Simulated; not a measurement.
```
B P
1.0
     2.26832    0.00000   -2.26832
    -2.26832    2.26832    0.00000
     4.35199    4.35199    4.35199
B P
3 3
Direct
  0.66667 0.33333 0.33194
  0.33333 0.66667 0.66527
  0.00000 0.00000 0.99861
  0.00000 0.00000 0.25139
  0.66667 0.33333 0.58473
  0.33333 0.66667 0.91806
```

Space group R3m; started from the zincblende prototype, which need not be the ambient phase; changed on purpose from its base cell (shear 111 strain -4.1%); computed pressure about 9 GPa in this cell.

These are results of an electronic-structure code, DFT, PBE, plane waves, PAW, not measurements.

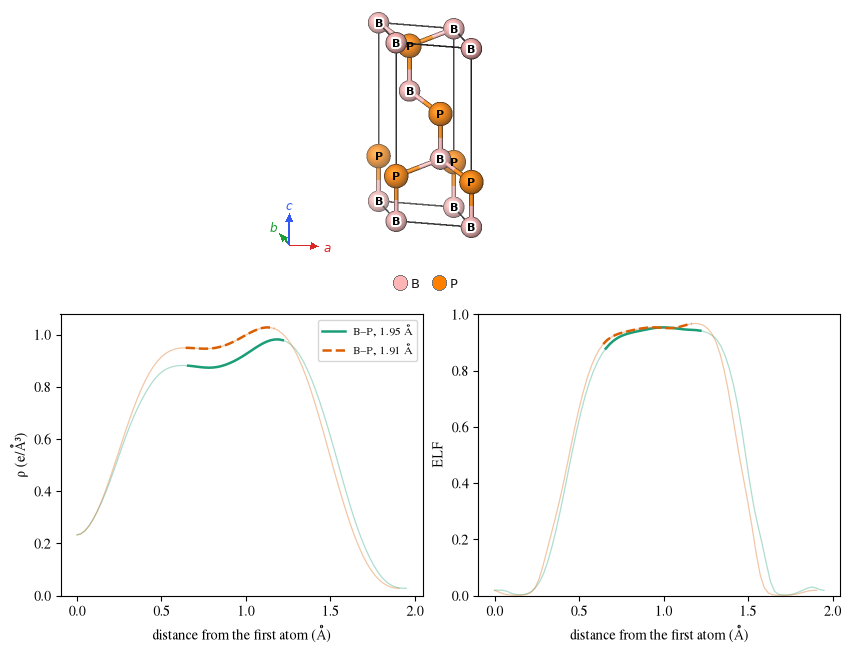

BP. Valence electron density and electron localisation function along straight lines between neighbouring atoms. Thin, pale parts lie inside the atomic spheres. The structure is drawn too.

The density is the valence pseudo-density of a PAW calculation; it isn't the true density close to the nuclei.

Q: What can be read from the curves?

A: B–P (1.95 Å): ρ at the midpoint is about 0.91 e/Å³; the ELF peaks at about 0.95 between the atoms: a covalent bond.
B–P (1.91 Å): ρ is about 0.98 e/Å³ halfway; the ELF peaks at about 0.95 between the atoms: localised, covalent bonding.

Run time: the PBE single point behind this (2 atoms in its input) needed 1.1 s of wall time on 4 threads (processor not recorded). Command: `dft run input.yaml --threads 4 --pin off --max-ram 3686MiB --backend cpu --events-out ev --progress --plain --runs-dir out`. The program was a development build.
